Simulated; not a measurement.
Cd$_{2}$HgTe$_{3}$ (6 atoms in the cell), run with an electronic-structure code.

```
crystal:
  lattice:
    - [-2.3452342347, 2.3452342347, 9.9358381928]
    - [2.3452342347, -2.3452342347, 9.9358381928]
    - [2.3452342347, 2.3452342347, -9.9358381928]
  atoms:
    - { symbol: Cd, position: [0.6668774323, 0.6668774323, 0.0] }
    - { symbol: Cd, position: [0.3331225677, 0.3331225677, 0.0] }
    - { symbol: Hg, position: [0.0, 0.0, 0.0] }
    - { symbol: Te, position: [0.5839816419, 0.0839816419, 0.5] }
    - { symbol: Te, position: [0.25, 0.75, 0.5] }
    - { symbol: Te, position: [0.9160183581, 0.4160183581, 0.5] }
basis:
  ecutwfc: "80 eV"
kpoints:
  mp_grid: { grid: [12, 12, 12] }
hamiltonian:
  xc: pbe
scf:
  occupations: { method: fermi_dirac, width: 0.15 }
  max_iter: 100
output:
  forces: true
  eigenvalues: true
  stress: true
```

Run as:
```bash
dft run input.yaml --threads 4 --pin off --max-ram 8192MiB --backend cpu --events-out ev --progress --plain --runs-dir out
```

Question: What does the convergence history look like?

Answer: The run converged; it took 14 iterations. The residual comes down, with one marked jump up, by a factor of about 4, at step 4. The input holds a fault (a cutoff far too low). The SCF closed all the same, which doesn't make the results meaningful for the real system.

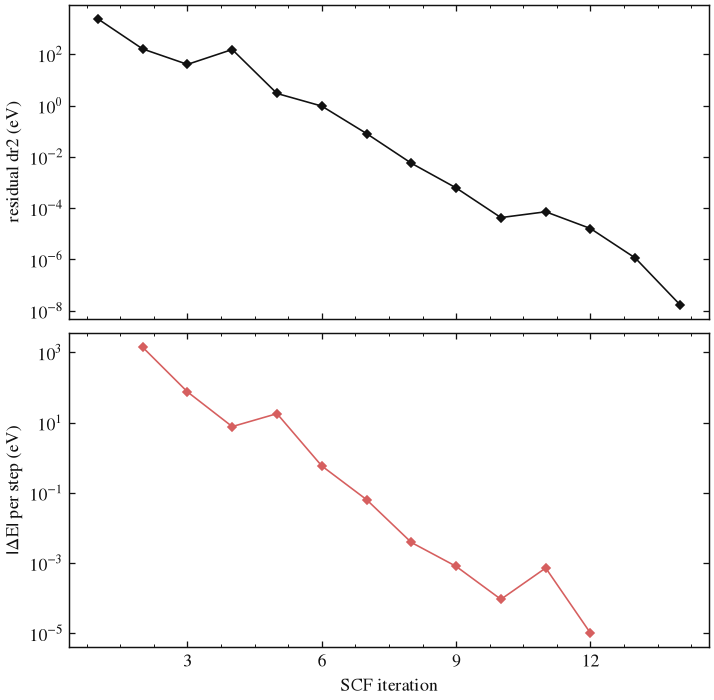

SCF iterations of a calculation: density residual dr2, step-to-step change of the Harris–Foulkes energy. Energy differences below 3 × 10⁻⁶ eV aren't drawn. The starting density is a sum of atomic densities corrected by a trained network.

Time and hardware: the run behind this (6 atoms in its input) needed 8.3 s on 4 threads of Intel Xeon 6975P-C (Granite Rapids), with a peak memory of 0.54 GiB. The host was shared, and the program was a development build.
